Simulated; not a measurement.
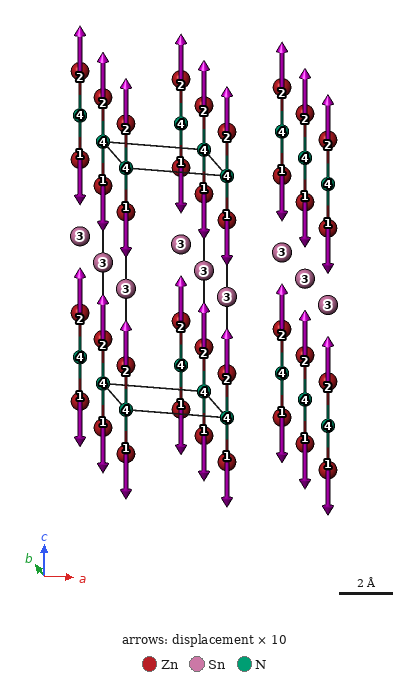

A relaxation of solid Zn₂SnN (a generated structure, set up in P6/mmm) (coarse preliminary run). The starting structure is drawn; purple arrows show the displacements (the part carried along by the change of the cell is left out), 10 times their true length.

The picture is a ball-and-stick view of the cell of the calculation, repeated 2 × 2 × 1 with one cell outlined, seen slightly off an axis.

All numbers below come from DFT PBE, scalar-relativistic, plane waves, PAW. Settings: plane-wave cutoff 420 eV; k-point mesh 6 × 6 × 2; occupations gaussian; smearing width 0.1 eV; no spin polarisation; cell and atoms relaxed; force threshold 0.04 eV/Å; at most 70 steps.

**Which element moves most?**

Zinc: up to 0.18 Å, against 0.00 Å for tin.

**What did the optimiser do to the structure, and how much energy did it gain?**

After 6 accepted moves (7 points after the start) the energy has fallen by 361 meV per atom. The largest force component goes from 1.8 to 0.0036 eV/Å. The pressure goes from −4.08 to −0.15 GPa. At 1 point the geometry stayed and the basis and grid were re-selected for the new cell (energy shift of 2.3 meV per atom at most each time). The largest moves relative to the cell, 0.18 Å, are those of Zn1 and Zn2. Zn2 goes along +c. Sn and N stay in place. Cell: a = b 4.033 → 3.298 Å (−18.2 %), c 9.519 → 8.804 Å (−7.5 %). Volume −38.2 %. Among the contacts that change: Zn1–N4 1.740 → 1.791 Å. The space group stays P6/mmm (No. 191).

Limits of the set-up: without a dispersion correction the spacing of layers or molecules that only dispersion holds together is unreliable.

Time and hardware: the PBE cell relaxation behind this (4 atoms in its input) needed 31 s (wall time) on one thread of Arm Neoverse V2, with a peak memory of 0.4 GiB. Command: `dft run input.yaml --threads 1 --pin off --max-ram 2560MiB --backend cpu --events-out ev --progress --plain --runs-dir out`. The host was shared, and the program was a development build.
